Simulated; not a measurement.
## Single-point calculation, with input and output: ScSi

ScSi (P2₁3, 8 atoms in the cell), computed with DFT, PBE, plane waves, PAW, no spin polarisation.

The structure was made by swapping elements on the sites of another compound; it need not be a known phase. Some settings of this run were made unusual or wrong on purpose. Figures and captions count atoms from 1; the log counts them from 0 in places.

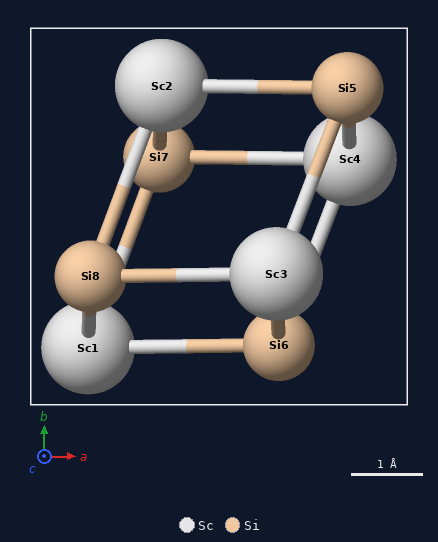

**Figure 1.** The structure as given in the input (ball-and-stick view of the cell of the calculation, along the c axis; atoms are numbered from 1 in the order of the input).

Input
```yaml
crystal:
  lattice:
    - [5.327270643, 0.0, 0.0]
    - [0.0, 5.327270643, 0.0]
    - [0.0, 0.0, 5.327270643]
  atoms:
    - { symbol: Sc, position: [0.1522851449, 0.1522851449, 0.1522851449] }
    - { symbol: Sc, position: [0.3477148551, 0.8477148551, 0.6522851449] }
    - { symbol: Sc, position: [0.6522851449, 0.3477148551, 0.8477148551] }
    - { symbol: Sc, position: [0.8477148551, 0.6522851449, 0.3477148551] }
    - { symbol: Si, position: [0.8411478077, 0.8411478077, 0.8411478077] }
    - { symbol: Si, position: [0.6588521923, 0.1588521923, 0.3411478077] }
    - { symbol: Si, position: [0.3411478077, 0.6588521923, 0.1588521923] }
    - { symbol: Si, position: [0.1588521923, 0.3411478077, 0.6588521923] }
basis:
  ecutwfc: 420
kpoints:
  mp_grid: { grid: [8, 8, 8] }
hamiltonian:
  xc: pbe
scf:
  occupations: { method: methfessel_paxton, width: 1.0 }
  max_iter: 80
output:
  forces: true
  eigenvalues: true
  stress: true
```

Hardware: 1 thread of AMD EPYC (Zen 3), 192 GiB of memory available, shared host.

Command:
```bash
dft run input.yaml --threads 1 --pin off --max-ram 2560MiB --backend cpu --events-out ev --progress --plain --runs-dir out
```

Output
```
band count auto-derived: 46 (N_el = 60.0; filled up to band 30; 38 by the electrons, moments and atoms)
Engine: dft, x86_64-unknown-linux-gnu
Pseudopotentials: kind: paw
Pseudopotential: Sc, paw, valence charge 11, recommended cutoff 420 eV (normal), Sc.paw
Pseudopotential: Si, paw, valence charge 4, recommended cutoff 420 eV (normal), Si.paw
Functional definition: PBE
  parameter kappa = 0.804
  parameter beta = 0.06672455060314922
  exchange = pbe_x(kappa = kappa, mu = beta*pi^2/3)
  correlation = pbe_c(beta = beta)
Crystal: 8 atoms, lattice volume = 151.187 Å³
Basis set: ecut = 420 eV, 2945 PW (Γ), exchange–correlation on 72×72×72 points (8 copies of the dense FFT grid, shifted against one another)
Bands: 46, of which v1, the nominal top of the filled ones, is band 30 counted from 1 (29 counted from 0)
Symmetry: 12 space group operations
Space group: P213 (ITA 198), of the structure as read, at distance tolerance 5.3e-5 Å
k-points: 45 of 512 (time reversal used)
Non-local potential: Sc, projectors of the file, l = 0: 3, l = 1: 2, l = 2: 3, l = 3: 1
Non-local potential: Si, projectors of the file, l = 0: 2, l = 1: 2, l = 2: 2
PAW form: soft (Blöchl's): semilocal exchange-correlation on the pseudo side does not see the compensation charge
PAW one-centre angular grid: Sc, 590 points (default); XC on 64 Gauss nodes
PAW one-centre angular grid: Si, 110 points (default); XC on 64 Gauss nodes
Initial density: superposition of atomic densities (neutral atoms: chi_scale 0, normalization atom), corrected by the library's trained network
Initial wavefunctions: pseudopotential atomic-orbital guess
Functional: x = pbe(κ = 0.804, μ = 0.2195149727645171), c = pbe(β = 0.06672455060314922)
SCF iter   1: F=—  HF=-11089.708315 eV  |F-HF|=—  |Δ(HF+E_count)|=         —  Δρ=2.83e-3  dr2=9.93e-3  ethr=1.77e-3  ⟨swp⟩=5.2  Hψ=8358  notcnv=0
preconditioner: auto → Kerker (q_TF=auto, 2.339 Å⁻¹)  [metal: Δε(μ)=0.017 eV  Ē_g=5.697 eV  σ=1.000 eV  W_gap=0.01  n_scr=26 (ndim 8)  ℏωp=16.0 eV  f_vac=0.000  D(μ)=7.71/eV (n_scr^D=80)]
SCF iter   2: F=—  HF=-11089.707782 eV  |F-HF|=—  |Δ(HF+E_count)|=   5.32e-4  S|Δr|=    0.00e0  Δρ=1.62e-3  dr2=3.57e-3  ethr=1.65e-5  ⟨swp⟩=1.8  Hψ=2503  notcnv=0
SCF iter   3: F=—  HF=-11089.708080 eV  |F-HF|=—  |Δ(HF+E_count)|=   2.98e-4  S|Δr|=    0.00e0  Δρ=2.04e-4  dr2=5.72e-5  ethr=5.96e-6  ⟨swp⟩=2.2  Hψ=2709  notcnv=0
SCF iter   4: F=—  HF=-11089.708089 eV  |F-HF|=—  |Δ(HF+E_count)|=   8.53e-6  S|Δr|=    0.00e0  Δρ=5.92e-5  dr2=5.67e-6  ethr=9.53e-8  ⟨swp⟩=2.3  Hψ=3082  notcnv=0
SCF iter   5: F=—  HF=-11089.708089 eV  |F-HF|=—  |Δ(HF+E_count)|=   4.87e-7  S|Δr|=    0.00e0  Δρ=1.10e-5  dr2=1.44e-7  ethr=9.45e-9  ⟨swp⟩=2.8  Hψ=2915  notcnv=0
SCF iter   6: F=-11089.708089 eV  HF=-11089.708089 eV  |F-HF|=3.47e-10  |Δ(HF+E_count)|=   1.84e-8  S|Δr|=    0.00e0  Δρ=2.22e-6  dr2=6.24e-9  ethr=1.67e-10  ⟨swp⟩=6.5  Hψ=6965  notcnv=0
SCF 1 converged in 6 iterations: F = -11089.708089 eV  dr2 = 6.24e-9
  greatest PAW one-centre occupation: 0.998 electrons in one spin orbital (limit 2), on the Sc atom at site 3 (counted from 0), in its partial waves of l = 0
SCF converged after 6 iterations
Stability not checked: this state was not tested for a lower state beside it, because cold or Methfessel-Paxton smearing, or corrected tetrahedra, fill the levels in a way that the test cannot read (fill_not_monotonic; see scf.lower_state_search)
Free energy (F): -11089.708089 eV
Harris-Foulkes:  -11089.708089 eV  (|F-HF|=3.47e-10)
Internal energy: -11089.283792 eV  (E = F + TS)
E sigma→0 (E₀):  -11089.602015 eV
Entropy (-TS):   -0.424297 eV (-53.037 meV/atom)
Fermi energy:    9.733394 eV
--- Per-component energies (eV) ---
  E_band       = -568.094567
  E_kinetic    = 1207.237157
  E_local      = -3578.416153  (includes V_loc(G=0)·N_el)
  E_nonlocal   = 432.595154
  E_hartree    = 1275.236567
  E_xc         = -641.088829
  E_vxc        = -707.641212  (∫ρ·V_xc dr)
  E_paw        = -5871.343678  (= ΣΔE_a)
  E_vpaw       = -472.345238  (= ΣTr[D̂ρ^β])
  E_aug_tail   = 0.000068  (compensation charges beyond the density's cutoff)
  E_ewald      = -3913.504078
  E_smearing   = -0.424297  (= −TS)
  E_closure    = 0.000000  (closes the sum)
  Σ components = -11089.708089   (vs F -11089.708089, Δ=0.00e0)
--- Forces (eV/Å), atoms counted from 1 ---
  atom   1  Sc    -0.01121635    -0.01121635    -0.01121635
  atom   2  Sc     0.01121635     0.01121635    -0.01121635
  atom   3  Sc    -0.01121635     0.01121635     0.01121635
  atom   4  Sc     0.01121635    -0.01121635     0.01121635
  atom   5  Si     0.02900977     0.02900977     0.02900977
  atom   6  Si    -0.02900977    -0.02900977     0.02900977
  atom   7  Si     0.02900977    -0.02900977    -0.02900977
  atom   8  Si    -0.02900977     0.02900977    -0.02900977
  max |Σ_I F_I| component: 1.35e-16 eV/Å
--- Stress (GPa, compression-positive) ---
        0.016459      -0.000000       0.000000
       -0.000000       0.016459       0.000000
        0.000000       0.000000       0.016459
  P = ⅓ Tr σ = 0.0165 GPa (0.165 kbar)
--- Band table (eV; the first three rows and the last of 45) ---
  k-point 0: bands = ["-39.3618", "-39.3234", "-39.3234", "-39.3234", "-18.0911", "-18.0911", "-18.0911", "-18.0353", "-18.0353", "-18.0353", "-17.9749", "-17.9749", "-17.9130", "-17.9130", "-17.9130", "-17.8974", "-0.0017", "3.1468", "3.1468", "3.1468", "6.7481", "6.7481", "6.7481", "7.9242", "7.9242", "7.9242", "8.9239", "8.9239", "9.2063", "9.8505", "9.8505", "9.8505", "10.0602", "10.0602", "10.0602", "12.3915", "12.3915", "12.3915", "12.8314", "12.8314", "13.3801", "13.3801", "13.3801", "13.6103", "13.6103", "13.6103"]
  k-point 1: bands = ["-39.3607", "-39.3278", "-39.3231", "-39.3205", "-18.1057", "-18.0947", "-18.0734", "-18.0522", "-18.0395", "-18.0128", "-17.9737", "-17.9705", "-17.9171", "-17.9141", "-17.9137", "-17.8990", "0.0777", "2.7441", "3.1881", "3.4489", "6.4335", "6.8019", "7.1388", "7.3869", "7.6943", "8.5094", "8.8275", "9.0344", "9.2404", "9.7450", "9.8191", "9.9597", "10.0467", "10.0666", "10.1848", "12.2395", "12.3634", "12.4424", "12.7599", "12.8347", "13.1104", "13.2983", "13.3996", "13.5440", "13.6300", "13.8612"]
  k-point 2: bands = ["-39.3575", "-39.3335", "-39.3221", "-39.3190", "-18.1154", "-18.1033", "-18.0690", "-18.0492", "-18.0457", "-17.9889", "-17.9732", "-17.9605", "-17.9257", "-17.9169", "-17.9162", "-17.9044", "0.3103", "2.2479", "3.3038", "3.6453", "6.2561", "6.9293", "7.0192", "7.2635", "7.5792", "8.5064", "8.8145", "9.1668", "9.4265", "9.6890", "9.7641", "9.9935", "10.0783", "10.2363", "10.3410", "12.0072", "12.3282", "12.4931", "12.6180", "12.8145", "12.9686", "13.0576", "13.3182", "13.4195", "13.7179", "14.1131"]
  k-point 44: bands = ["-39.3330", "-39.3330", "-39.3330", "-39.3330", "-18.1134", "-18.1134", "-18.1134", "-18.1134", "-17.9549", "-17.9549", "-17.9549", "-17.9549", "-17.9269", "-17.9269", "-17.9269", "-17.9269", "2.5104", "2.5104", "2.5104", "2.5104", "5.7464", "5.7464", "5.7464", "5.7464", "9.4292", "9.4292", "9.4292", "9.4292", "9.4455", "9.4455", "9.4455", "9.4455", "11.7149", "11.7149", "11.7149", "11.7149", "12.0728", "12.0728", "12.0728", "12.0728", "12.4842", "12.4842", "12.4842", "12.4842", "14.0379", "14.0379"]
```

What the run reported

| quantity | value |
| --- | --- |
| outcome | converged |
| space group (tolerance 0.01 Å) | P2₁3 (198) |
| electrons treated | 60 |
| free energy | −11089.7081 eV |
| Fermi energy | 9.733 eV |
| gap on the k-point mesh | none (metallic) |
| pressure | 0.02 GPa |
| largest force (length of the vector) | 0.050 eV/Å |
| wall time | 37 s |
| peak memory | 0.54 GiB |

A setting was made wrong on purpose: a smearing of electronvolts (`scf.occupations`). So wide a smearing fills empty bands and washes out gaps and moments. The program still converged; that alone doesn't make its numbers results for the intended system.
